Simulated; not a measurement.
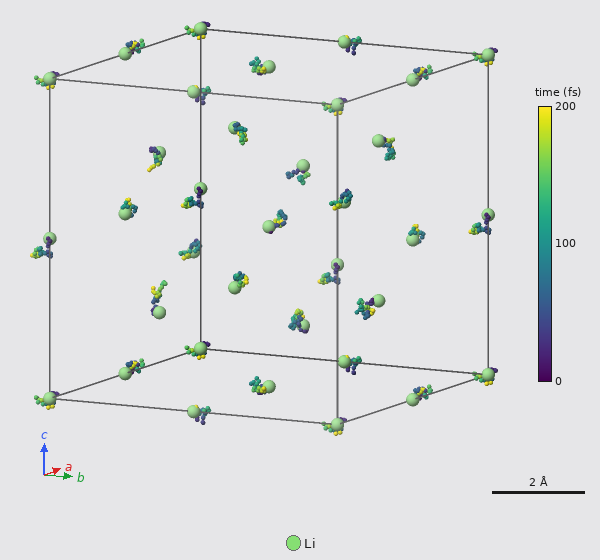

First-principles dynamics of a 16-atom cell of Li, 200 fs long. The cell was cut from the bcc crystal. Dots mark each atom's position at evenly spaced times, coloured by time; spheres stand at the starting positions. Seen from a free direction in the simulation cell.

Level of theory: DFT PBEsol, scalar-relativistic, plane waves, PAW. Set-up: plane-wave cutoff 420 eV; k-point mesh 2 × 2 × 2; Fermi-Dirac smearing 0.11 eV; low-accuracy preset; volume 1.05 times that of the reference cell; Langevin thermostat (NVT); set temperature 1300 K; time step 1 fs; friction 0.5 per fs.

What do the traces tell about the motion?

Answer. In the second half of the run the atoms are, in the root-mean-square, this far from where they began (common drift taken out): Li 0.36 Å. That is small against the typical shortest distance between atoms in the first frame, about 3.1 Å: the atoms vibrate about their sites and the arrangement holds. Over the second half the temperature averages 1352 K (spread ±245 K). The potential energy still changes at the end, so equilibrium isn't shown. The potential energy in the second half lies on average 67.6 meV per atom above the first frame. The friction is so strong that the slow modes are overdamped, and the motion no longer resembles free dynamics.

Limits of the set-up: the k-point mesh may be coarse for a cell with partly filled bands; the program's low-accuracy preset was used.

The run took 12 min on 1 thread of Arm Neoverse V1 (shared host), peak memory 0.51 GiB.
